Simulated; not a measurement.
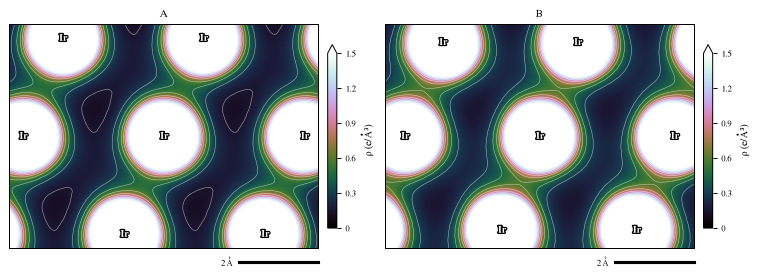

Ir. The valence pseudo-density of two cells that differ in size, on the (001) plane of each (indices in the axes of the calculation cell), at one length scale and on one colour scale: A has 15.5 Å³ an atom and B 13.6.

Computed with DFT, r2SCAN, plane waves (500 eV) with PAW, scalar-relativistic.

The density is the valence pseudo-density of a PAW calculation; it isn't the true density close to the nuclei.

**What changes from the larger cell to the smaller?**

From the larger cell to the smaller, one Ir–Ir contact goes from 2.66 to 2.55 Å, and the density at its midpoint from 0.49 to 0.59 e/Å³; the pressure goes from 0.0 to 55 GPa.

Of two timed runs behind this (r2SCAN equation of state), the shorter took 67 s of wall time and the longer 70 s, on one thread of Intel Xeon Platinum 8259CL (Skylake/Cascade Lake). Shared hosts; development build.
